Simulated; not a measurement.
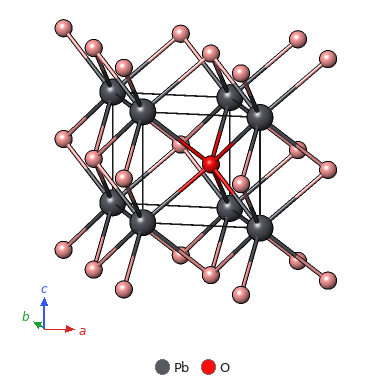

View slightly off an axis, drawn as a ball-and-stick model. The conventional unit cell is drawn as a box. The first bonded neighbours in the surrounding cells are also shown, in fainter colours.

PbO, tungsten carbide (WC) type, space group P-6m2 (No. 187), a = 3.568 Å, b = 3.568 Å, c = 3.295 Å, α = 90.00°, β = 90.00°, γ = 120.00°. Provenance: a structure type filled with these elements by a generator (whether the compound takes this form wasn't checked). Earlier steps of the study, as a rule a relaxation of our own, may have changed the cell and positions, so they can lie some per cent off the listed ones. It went into a calculation with the program.

This one geometry was computed with an electronic-structure code (DFT, plane waves, PAW) at five levels of theory: r2SCAN, PBE with spin-orbit coupling, PBE, PBEsol and LDA.

Which level gives the highest pressure at this volume, and what does that say about its equilibrium volume?

Highest: PBE with spin-orbit coupling (-0.1 GPa) and PBE (0.0 GPa), which points to the largest equilibrium volume. Lowest, with the smallest volume: LDA (-7.4 GPa). Levels within 0.5 GPa of each other can't be told apart.

How does the band gap change with the level of theory?

PBE with spin-orbit coupling: a metal; PBE: a metal; PBEsol: a metal; LDA: a metal; r2SCAN: a gap of 0.29 eV on the k-mesh.

Collect the results in a table.

| level | cutoff (eV) | k-mesh of the run's cell | gap (eV) | pressure (GPa) |
| --- | --- | --- | --- | --- |
| r2SCAN | 500 | 12×12×10 | 0.29 | -2.9 |
| PBE with spin-orbit coupling | 420 | 12×12×10 | metal | -0.1 |
| PBE | 420 | 12×12×10 | metal | 0.0 |
| PBEsol | 420 | 12×12×10 | metal | -4.4 |
| LDA | 420 | 12×12×10 | metal | -7.4 |

Gaps are taken on the k-mesh, the band path or extra points of each run.

Wall-clock times with 2 atoms in the input: LDA single point, 3.2 s; PBEsol single point, 3.2 s; r2SCAN single point, 8.3 s; PBE single point, 17 s; PBE single point with spin-orbit coupling, 19 s. They ran on 2 threads of Arm Neoverse V2. Launch command: `dft run input.yaml --threads 2 --pin off --max-ram 2662MiB --backend cpu --events-out ev --progress --plain --runs-dir out`. Each time covers all that its run computed. The hosts were shared with other jobs. The program was a development build.
